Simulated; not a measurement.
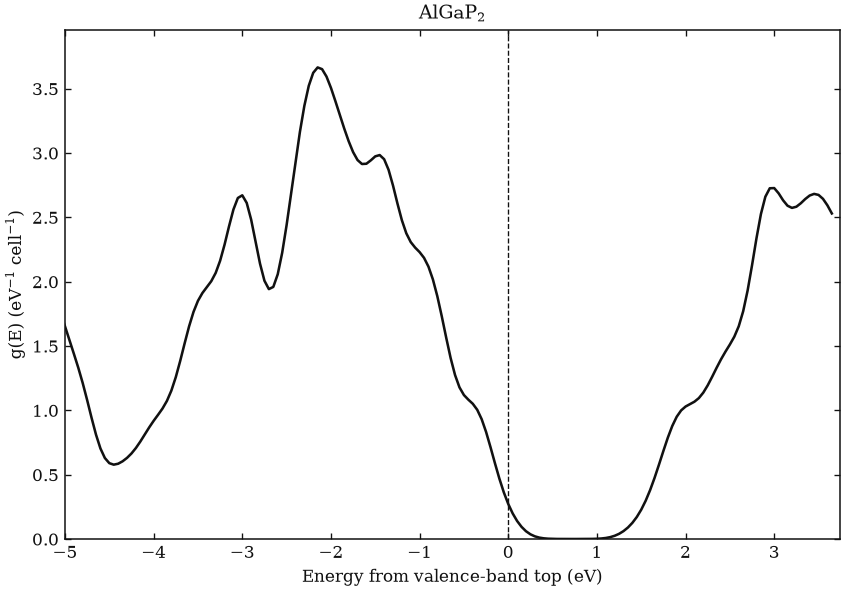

Density of states. Energies are counted from the top of the valence band. The curve is built from the levels of the k mesh with Gaussians 0.4 eV wide, which also blur the band edges.

Input of the run:

```
crystal:
  lattice:
    - [1.9325469488, 1.1157565011, 6.3113310465]
    - [-1.9325469488, 1.1157565011, 6.3113310465]
    - [0.0, -2.2315130022, 6.3113310465]
  atoms:
    - { symbol: Al, position: [1.0001862368, 0.0001862368, 0.0001862368] }
    - { symbol: Ga, position: [0.4998881689, 0.4998881689, 0.4998881689] }
    - { symbol: P, position: [0.3749047532, 0.3749047532, 0.3749047532] }
    - { symbol: P, position: [0.8750208411, 0.8750208411, 0.8750208411] }
kpoints:
  mp_grid: { grid: [6, 6, 6] }
hamiltonian:
  xc: pbesol
scf:
  occupations: { method: fixed }
  n_extra_bands: 5
output:
  forces: true
  stress: true
  eigenvalues: true
  write_density: true
  write_potential: true
  elf: true
  volumetric_format: npy
```

Launched with:
```bash
dft run input.yaml --threads 4 --pin off --max-ram 3686MiB --backend cpu --events-out ev --progress --plain --runs-dir out
```

### Metal or insulator, going by the density of states?

There is a gap; over the k points computed it is 1.46 eV (indirect; the smallest direct gap is 1.77 eV).

### Where is the tallest peak of the filled states in the window?

Within the window shown, the tallest peak of the filled states lies 2.1 eV under the valence-band top, at about 3.7 states per eV and cell.

Cost: the PBEsol single point behind this (4 atoms in its input) needed 1.4 s (wall time) on 4 threads (processor not recorded). The program was a development build.
